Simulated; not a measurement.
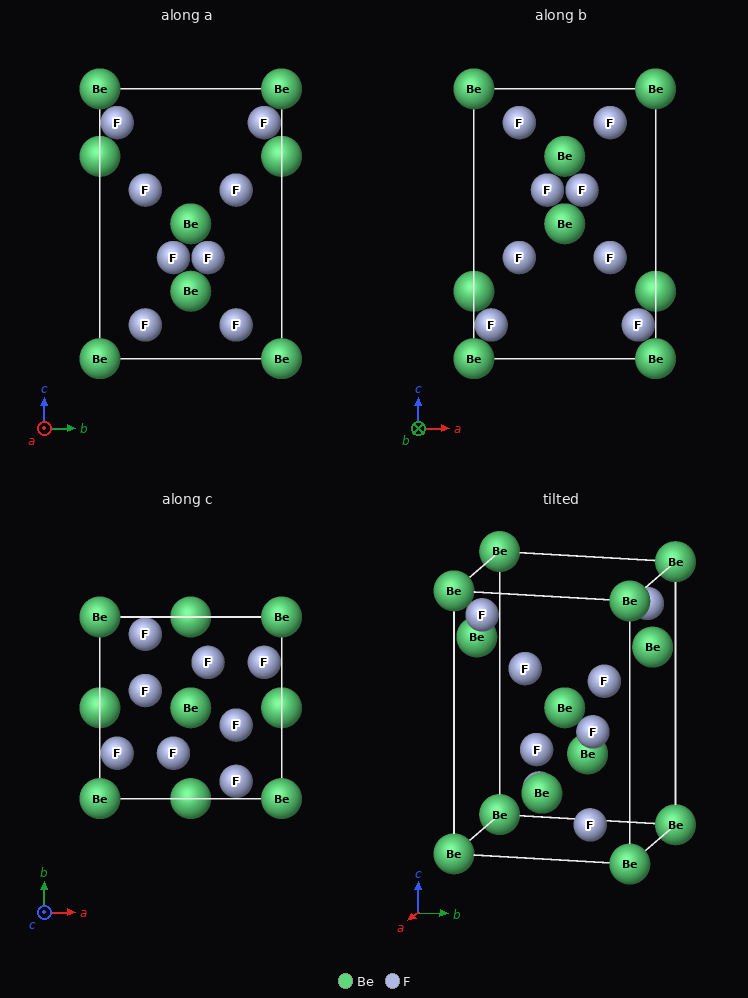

Drawn in the spheres-only manner and seen along the a axis, along the b axis, along the c axis and slightly off an axis. Atoms at the boundary of the conventional unit cell (the box) are drawn once for each face, edge or corner they touch.

Lattice parameters: a = 4.8004 Å, b = 4.8004 Å, c = 7.1314 Å, α = 90.000°, β = 90.000°, γ = 90.000°.

**Set out the cell and atoms as a CIF in P1 with every atom of the cell, with free fractional coordinates to two decimals.**

```cif
data_structure
_symmetry_space_group_name_H-M 'P 1'
_symmetry_Int_Tables_number 1
_cell_length_a 4.8004
_cell_length_b 4.8004
_cell_length_c 7.1314
_cell_angle_alpha 90.000
_cell_angle_beta 90.000
_cell_angle_gamma 90.000
_cell_volume 164.33
loop_
_atom_site_label
_atom_site_type_symbol
_atom_site_fract_x
_atom_site_fract_y
_atom_site_fract_z
_atom_site_occupancy
Be1 Be 0.00 0.00 0.00 1
Be2 Be 0.00 0.50 0.25 1
F1 F 0.75 0.40 0.3750 1
F2 F 0.10 0.25 0.1250 1
F3 F 0.25 0.60 0.3750 1
F4 F 0.90 0.75 0.1250 1
Be3 Be 0.50 0.50 0.50 1
Be4 Be 0.50 0.00 0.75 1
F5 F 0.25 0.90 0.8750 1
F6 F 0.60 0.75 0.6250 1
F7 F 0.75 0.10 0.8750 1
F8 F 0.40 0.25 0.6250 1
```

Origin of the cell: a structure type filled with these elements by a generator (whether the compound takes this form wasn't checked). Earlier steps of the study may have refined or changed the cell and positions. The program was used for an electronic-structure calculation on it.

The r2SCAN single point behind this (6 atoms in its input) needed 2.6 min (wall time) on one thread of Arm Neoverse V1, with a peak memory of 0.66 GiB. The command was `dft run input.yaml --threads 1 --pin off --max-ram 2560MiB --backend cpu --events-out ev --progress --plain --runs-dir out`. The host was shared with other jobs. The program was a development build.
